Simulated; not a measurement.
LuBi

Input

```
crystal:
  lattice:
    - [0.0, 3.650362201, 3.650362201]
    - [3.650362201, 0.0, 3.650362201]
    - [3.650362201, 3.650362201, 0.0]
  atoms:
    - { symbol: Lu, position: [0.0, 0.0, 0.0] }
    - { symbol: Bi, position: [0.25, 0.25, 0.25] }
kpoints:
  mp_grid: { grid: [6, 6, 6] }
  band_path:
    path:
      - [0.0, 0.0, 0.0]
      - [-0.5, -0.5, 0.0]
      - [-0.375, -0.375, 0.25]
      - [-0.375, 0.0, 0.375]
      - [0.0, 0.0, 0.5]
      - [-0.5, -0.25, 0.25]
      - [0.0, 0.5, 0.5]
    npoints: 1
hamiltonian:
  xc: r2scan
scf:
  occupations: { method: fixed }
  n_extra_bands: 4
output:
  forces: true
  stress: true
  eigenvalues: true
  write_density: true
  write_potential: true
  elf: true
  volumetric_format: npy
```

Launched as:

```sh
dft run input.yaml --threads 4 --pin off --max-ram 3686MiB --backend cpu --events-out ev --progress --plain --runs-dir out
```

Below, planes, directions and counts refer to the conventional cell (a = 7.30 Å, b = 7.30 Å, c = 7.30 Å, α = 90.00°, β = 90.00°, γ = 90.00°).

Space group F-43m; started from the zincblende prototype, which need not be the ambient phase; changed on purpose from its base cell (hydrostatic strain +5.4%); computed pressure about −4 GPa in this cell.

Method: DFT, r2SCAN, plane waves, PAW.

Core electrons are frozen (PAW), and the valence fields are smoothed inside the atomic spheres.

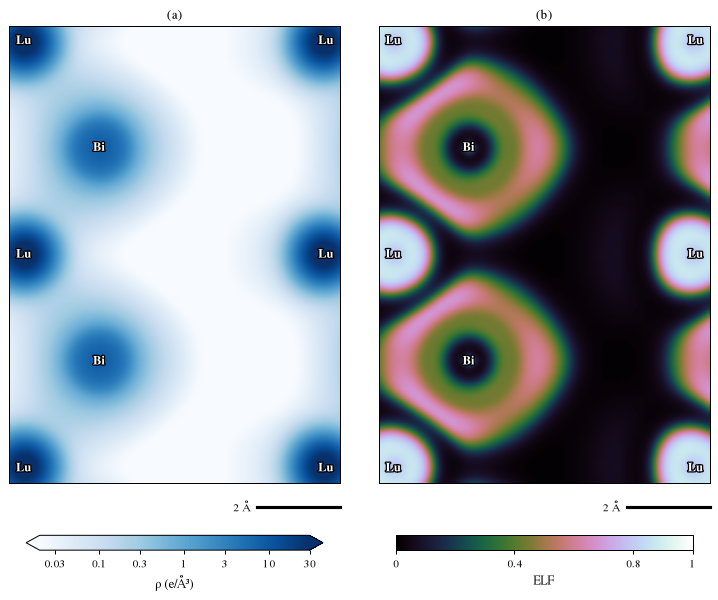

Figure 1. (a) valence charge density (pseudo); (b) electron localisation function on the (101) plane of the conventional cell.

Interpret the plot.

Answer.
- The plane passes through Lu and Bi nuclei.
- Lu–Bi (3.16 Å): ρ is about 0.24 e/Å³ halfway; the ELF peaks at about 0.70 in the valence shell of Bi, 1.5 Å from its nucleus, and is about 0.65 at the midpoint.
- Between the atoms the lowest density in this plane is 0.006 e/Å³.
- The features right at Lu lie inside the PAW spheres, where the map follows smoothed inner orbitals and isn't to be read closely.

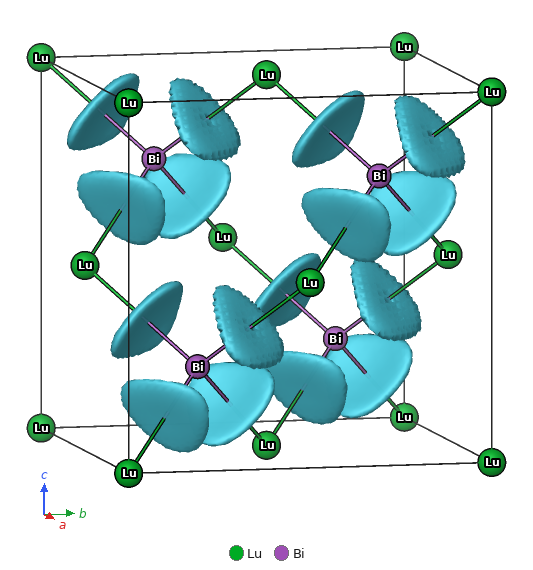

Figure 2. Isosurface of the electron localisation function at 0.65 (cyan), seen slightly off an axis. Only the valence region is drawn (cores and ρ < 0.01 e/Å³ removed). Sticks mark near contacts.

Describe the localisation domains.

Answer. The ELF exceeds this value in 16 lobes of the valence shell of Bi pointing towards Lu (polar bonds), counted in one cell of 8 atoms. Regions shared between cells count once.

Does the calculation give a band gap?

Answer. It is gapped, with a Kohn–Sham gap of 1.8 eV at the computed k-points, an upper bound to the gap of this method.

Timing: the r2SCAN single point behind this (2 atoms in its input) took 6.9 s (wall time) on 4 threads of Arm Neoverse N1. The host was shared with other jobs. The program was a development build.
